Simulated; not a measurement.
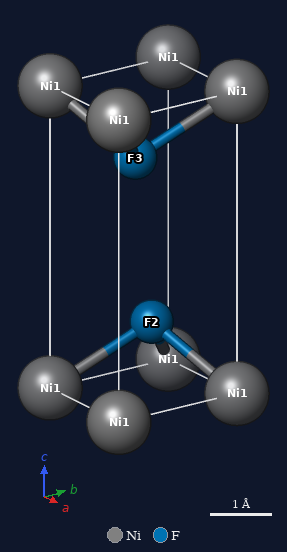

Reference structure: a crystal of NiF2 (built on the CdI2 type). The picture is a ball-and-stick view of the cell of the calculation, seen slightly off an axis.

Theory: DFT PBE+U, scalar-relativistic, plane waves, PAW. Settings: plane-wave cutoff 420 eV; k-point mesh 10 × 10 × 6; occupations gaussian; smearing width 0.05 eV; U Ni 6.2 eV; collinear spin.

Now this is done to it. The cell is strained by +0.6 % along c, +0.1 % along a, −0.9 % along [1 2 0] (volume −0.2 %) and the F atoms are displaced by 0.01 Å relative to the cell: F2 0.01 Å along −c. No relaxation follows.

Input
```yaml
crystal:
  lattice:
    - [3.1272857765, 0.0, 0.0]
    - [-1.5636428883, 2.681225838, 0.0]
    - [0.0, 0.0, 5.119520107]
  atoms:
    - { symbol: Ni, position: [0.0, 0.0, 0.0], spin: 1.94 }
    - { symbol: F, position: [0.3333333333, 0.6666666667, 0.1922119687] }
    - { symbol: F, position: [0.6666666667, 0.3333333333, 0.8077880313] }
basis:
  ecutwfc: 420
  ecutrho_ratio: 4
kpoints:
  mp_grid: { grid: [10, 10, 6] }
hamiltonian:
  xc: pbe
  hubbard:
    sites:
      - { species: Ni, l: d, u_eff: 6.2, starting_ns: start.occupation_matrices }
    ns_hold: { iters: 6 }
scf:
  occupations: { method: gaussian, width: 0.05 }
  lower_state_search: "off"
output:
  forces: true
  stress: true
  eigenvalues: true
  populations: true
  hubbard: { sites: [{ species: Ni, l: d }] }
magnetization:
  spin_polarized: true
```

Command:
```bash
dft run input.yaml --threads 2 --pin off --max-ram 2662MiB --backend cpu --events-out ev --progress --plain --runs-dir out
```

What is the effect?

The energy changes by less than 1 meV per atom. Pressure: 0.1 GPa before, 1.0 GPa after. The principal stresses (compression positive) are 1.7 GPa roughly along [1 2 0], 0.7 GPa along a, 0.6 GPa roughly along c. The largest forces, 0.073 eV/Å, act on F2 and F3; on F2 it points roughly along [0 1 3]. The absolute magnetisation stays at 2.02 μB per cell. The gap on the k-mesh: 5.23 eV before, 5.24 eV after. Among the bonded contacts that change: F–Ni 2.055 → 2.040 to 2.052 Å. The space group (tolerance 0.01 Å) goes from P-3m1 (No. 164) to C2/m (No. 12).

Limits of the set-up: layers or molecules are held without a dispersion correction, so any spacing between them is unreliable.

Wall-clock times with 3 atoms in the input: PBE+U single point, 16 s; PBE+U fixed-volume relaxation, 32 s. They ran on 2 threads of Arm Neoverse V2. The times give a sense of scale, and aren't a controlled comparison. The hosts were shared, and the program was a development build.
